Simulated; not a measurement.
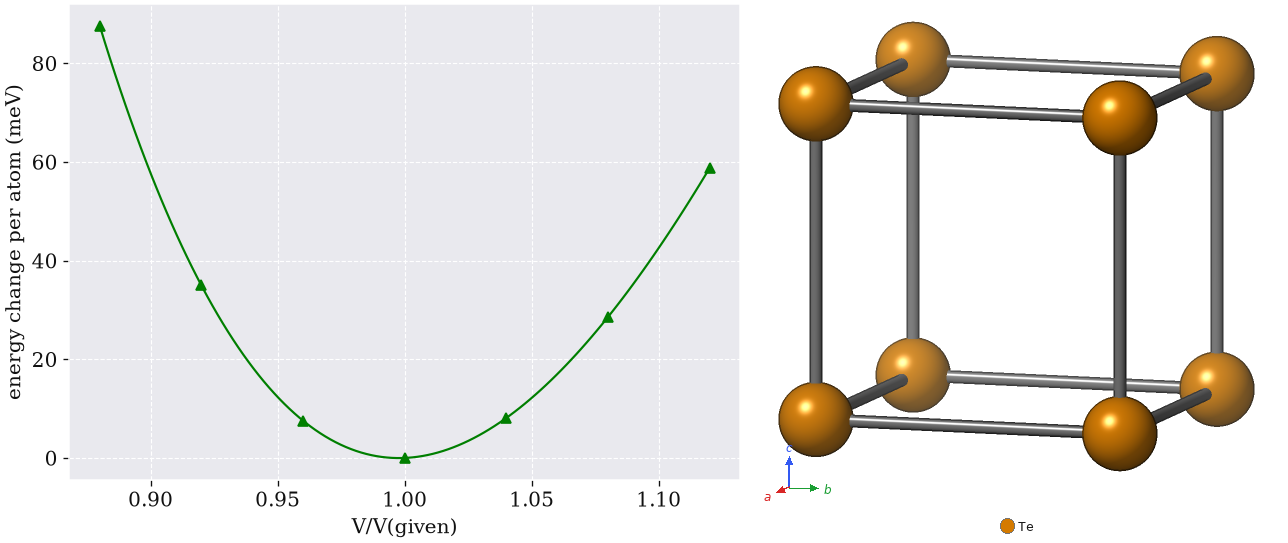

The plot gives the computed energy change per atom against V/V(given) for Te, space group Pm-3m (No. 221). The conventional cell is drawn beside the plot.

The given structure:
```yaml
crystal:
  lattice:
    - [3.22211, 0.00000, 0.00000]
    - [0.00000, 3.22211, 0.00000]
    - [0.00000, 0.00000, 3.22211]
  atoms:
    - { symbol: Te, position: [0.00000, 0.00000, 0.00000] }
```

Computed with an electronic-structure code: plane-wave DFT, scalar-relativistic PAW made under PBE with cores redone for the functional, no dispersion; the given relaxed cell is scaled uniformly, energy at zero smearing counts from the unscaled cell, pressure at the given Fermi-Dirac smearing is positive in compression. Level: revPBE, no spin polarisation.

```tsv
setting	value
wave cutoff	420 eV
smearing width	0.1 eV
k mesh	11×11×11
```

V(given) is 33.45 Å³/atom.

From this curve and the settings, what does the calculation give for the pressure at the same points?

The pressure falls from 8.08 GPa at V/V(given) 0.88 to −4.02 GPa at 1.12, and changes sign near 1.00.

```
V/V(given)  pressure (GPa)
      0.88            8.08
      0.92            4.72
      0.96            2.06
      1.00           -0.05
      1.04           -1.70
      1.08           -3.00
      1.12           -4.02
```

Time and hardware: 7 timed runs behind this (revPBE equation of state) took 0.62 to 0.84 s of wall time each (median 0.66 s), on 2 threads (processor not recorded). The program was a development build.
